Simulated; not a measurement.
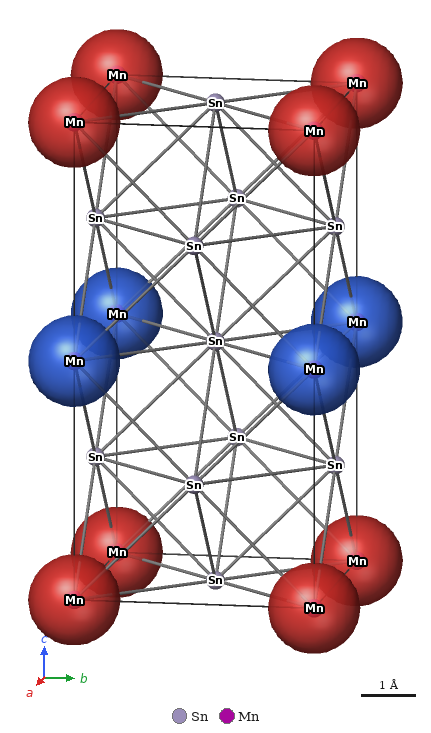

MnSn₃. Isosurfaces of the magnetisation density (up minus down) at +0.3 (red) and −0.3 e/Å³ (blue), seen slightly off an axis. Sticks mark near contacts.

Space group Pm-3m (the run itself found P4/mmm); started from the Cu3Au (L1_2) prototype, which need not be the ambient phase; spin-polarised.

Theory: DFT PBEsol, scalar-relativistic, plane waves, PAW.

```yaml
crystal:
  lattice:
    - [4.51425, 0.00000, 0.00000]
    - [0.00000, 4.51425, 0.00000]
    - [0.00000, 0.00000, 9.02851]
  atoms:
    - { symbol: Sn, position: [0.00000, 0.50000, 0.25000] }
    - { symbol: Sn, position: [0.50000, 0.00000, 0.25000] }
    - { symbol: Sn, position: [0.50000, 0.50000, 0.00000] }
    - { symbol: Mn, position: [0.00000, 0.00000, 0.00000] }
    - { symbol: Sn, position: [0.00000, 0.50000, 0.75000] }
    - { symbol: Sn, position: [0.50000, 0.00000, 0.75000] }
    - { symbol: Sn, position: [0.50000, 0.50000, 0.50000] }
    - { symbol: Mn, position: [0.00000, 0.00000, 0.50000] }
```

**Which atoms carry the moments, and with what signs?**

The largest spin moments sit on Mn: +4.1 μB and −4.1 μB in one cell of 8 atoms: antiferromagnetic in this solution, which needn't be the ground state, with some nearest magnetic neighbours parallel and some opposed. The cell of the calculation (8 atoms) carries 0.0 μB of net spin moment.

The PBEsol single point behind this (8 atoms in its input) took 82 s on one thread of Arm Neoverse V1, with a peak memory of 1.1 GiB. Launch command: `dft run input.yaml --threads 1 --pin off --max-ram 2560MiB --backend cpu --events-out ev --progress --plain --runs-dir out`. The host was shared with other jobs. The program was a development build.
